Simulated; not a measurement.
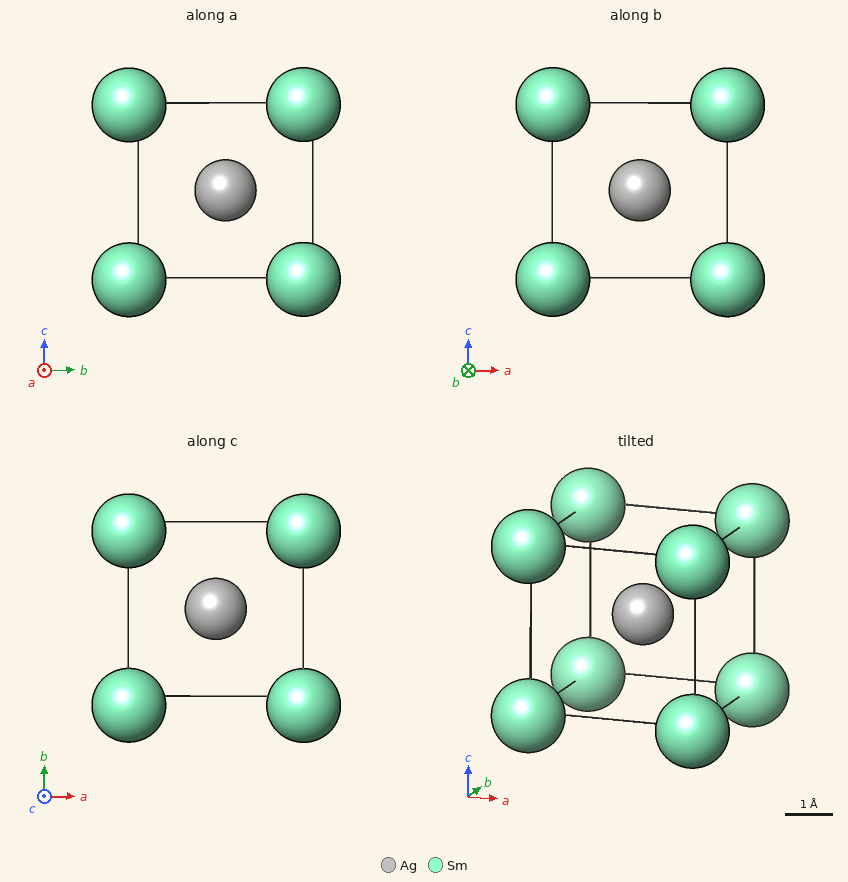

View along the a axis, along the b axis, along the c axis and slightly off an axis, drawn as a spheres-only model. One unit cell is framed, with atoms on its boundary repeated.

Lattice parameters: a = 3.732 Å, b = 3.723 Å, c = 3.733 Å, α = 89.86°, β = 90.13°, γ = 90.08°. Put a along x and b in the xy plane.

Write down what is shown as a POSCAR file, with free fractional coordinates to two decimals.

```
Ag Sm
1.0
     3.732    0.000    0.000
    -0.005    3.723    0.000
    -0.008    0.009    3.733
Ag Sm
1 1
Direct
  0.50 0.50 0.50
  0.00 0.95 0.99
```

The structure is a known structure type with the cell strained and the atoms shaken on purpose; no relaxation was done. It was run through an electronic-structure code as a DFT input.

Run time: the run behind this (2 atoms in its input) took 23 s on one thread (processor not recorded). The program was a development build.
